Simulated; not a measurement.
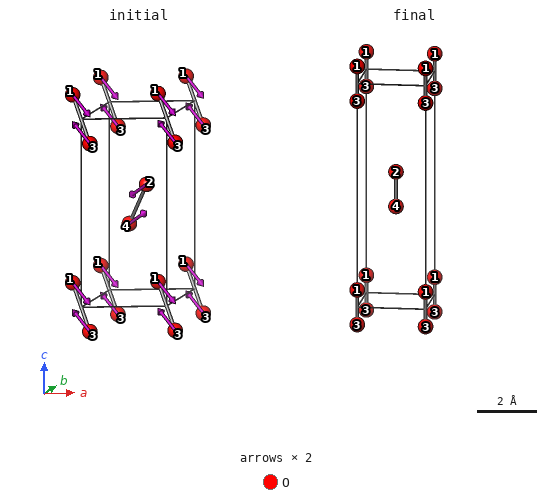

The structure of solid O (built on the iodine_64 type) (coarse preliminary run) before (left) and after (right) a relaxation, at one scale. The purple arrows give the displacements (the part carried along by the change of the cell is left out), 2 times their true length.

The picture is a ball-and-stick view of the cell of the calculation, seen slightly off an axis.

Case: iodine type (Cmce, No. 64).

Level of theory: DFT r2SCAN, scalar-relativistic, plane waves, PAW. (plane-wave cutoff 500 eV; k-point mesh 6 × 6 × 4; occupations gaussian; smearing width 0.1 eV; no spin polarisation; cell and atoms relaxed; force threshold 0.04 eV/Å; at most 70 steps)

Summarise the run.

Answer. The largest moves relative to the cell, 0.58 Å, are those of O1, O2, O3 and O4. O2 goes roughly along [−3 3 −1]. The drawn cell changes as follows: a = b 2.902 → 2.337 Å (−19.5 %), c 6.527 → 7.759 Å (+18.9 %), γ 66.9° → 90.0°; the volume changes by −16.2 %. Some distances before and after: O1–O3 1.804 → 1.202 Å. The space group (tolerance 0.01 Å) goes from Cmce (No. 64) to I4/mmm (No. 139). The energy falls by 9.671 eV per cell of the calculation in 14 accepted moves (17 points after the start). The largest force component goes from 4.6 to 0.031 eV/Å. The pressure goes from −29.08 to 0.12 GPa. The line search rejected the trial step at point 3 of the run, counted from 0. The SCF was repeated twice at an unchanged geometry on a basis and grid sized afresh for the cell, which shifted the energy by 0.9 meV per cell of the calculation at most. The run took of the order of 70 core-seconds on a shared host.
